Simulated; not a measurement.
```xyz
2
Lattice="3.5760 0.0000 0.0000 0.0000 3.5760 0.0000 0.0000 0.0000 3.5760" Properties=species:S:1:pos:R:3 pbc="T T T"
Tb    0.0000    0.0000    0.0000
Au    1.7880    1.7880    1.7880
```

Space group Pm-3m; started from the CsCl prototype; computed pressure about 3 GPa in this cell; the SCF solution may not be the lowest one; Hubbard U of 6 eV on Tb f only; spin-polarised.

These are results of an electronic-structure code, DFT PBE+U, scalar-relativistic, plane waves, PAW, not measurements.

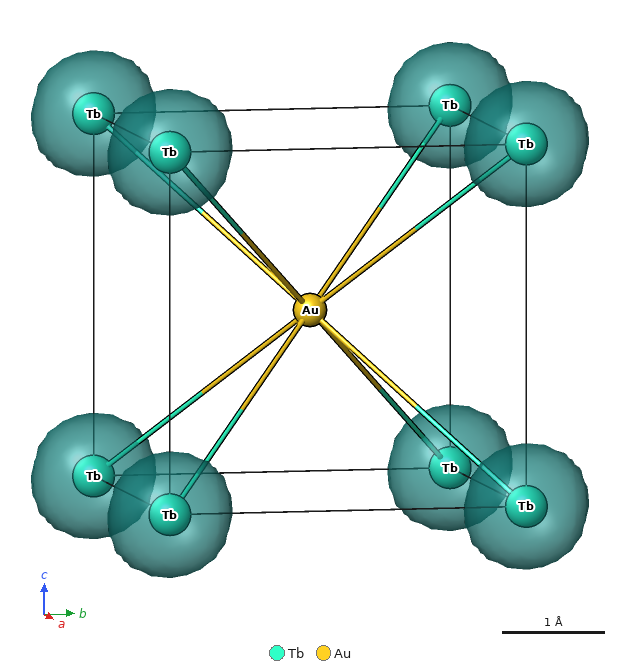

TbAu. Isosurface of the magnetisation density (up minus down) at +1.5 e/Å³ (teal), seen slightly off an axis. Sticks mark near contacts.

Core electrons are frozen (PAW), and the valence fields are smoothed inside the atomic spheres.

Question: Describe the spin distribution.

Answer: The largest spin moments sit on Tb: +6.1 μB in one cell of 2 atoms: parallel main moments, as the calculation's own cell holds one site of this kind. The cell of the calculation (2 atoms) carries 6.2 μB of net spin moment.

Run time: the PBE+U single point behind this (2 atoms in its input) needed 12 s of wall time on 4 threads of Arm Neoverse V2, with a peak memory of 0.92 GiB. The host was shared, so the time is rough. The program was a development build.
